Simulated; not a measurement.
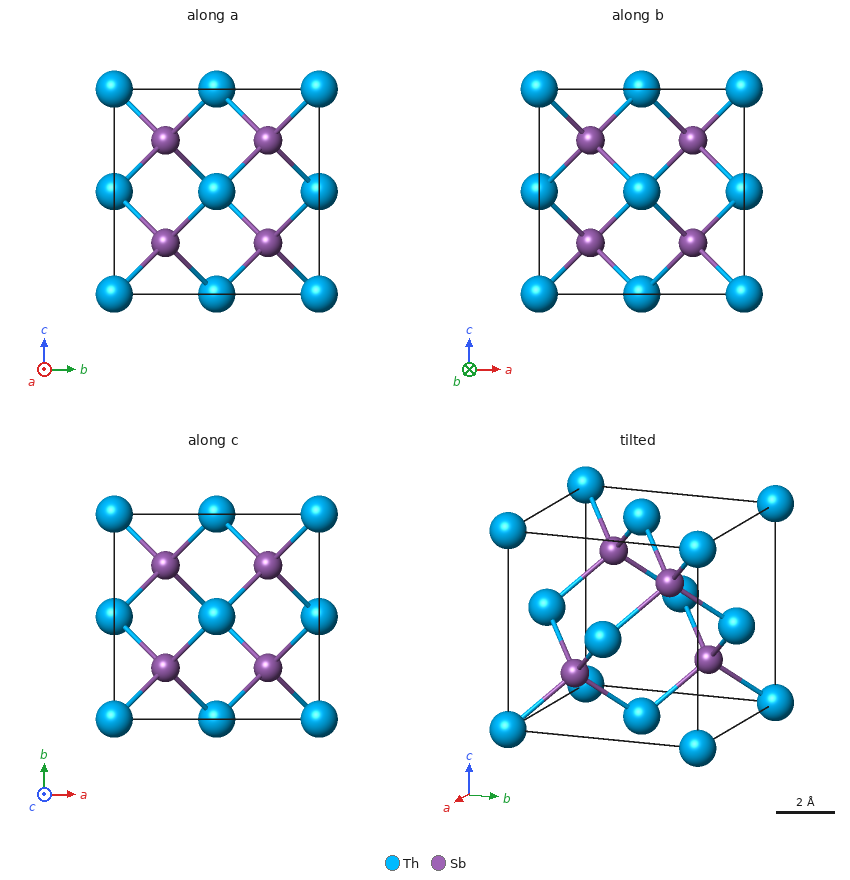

Structure drawing (ball-and-stick), viewed along the a axis, along the b axis, along the c axis and slightly off an axis. The lines enclose the conventional unit cell; boundary atoms appear with their images.

Lattice parameters: a = 7.0813 Å, b = 7.0813 Å, c = 7.0813 Å, α = 90.000°, β = 90.000°, γ = 90.000°.

**Give the structure in the form of a CIF with its space group and independent sites.**

```cif
data_structure
_symmetry_space_group_name_H-M 'F -4 3 m'
_symmetry_Int_Tables_number 216
_cell_length_a 7.0813
_cell_length_b 7.0813
_cell_length_c 7.0813
_cell_angle_alpha 90.000
_cell_angle_beta 90.000
_cell_angle_gamma 90.000
_cell_volume 355.10
loop_
_atom_site_label
_atom_site_type_symbol
_atom_site_symmetry_multiplicity
_atom_site_Wyckoff_symbol
_atom_site_fract_x
_atom_site_fract_y
_atom_site_fract_z
_atom_site_occupancy
Th1 Th 4 a 0.0000 0.0000 0.0000 1
Sb1 Sb 4 d 0.2500 0.2500 0.7500 1
```

Origin of the cell: a structure type filled with these elements by a generator (whether the compound takes this form wasn't checked). Earlier steps of the study may have refined or changed the cell and positions. A calculation with the program used it as input.

Timing: the run behind this (2 atoms in its input, 2 SCF iterations) took 51 s of wall time on 4 threads (processor not recorded). The program was a development build.
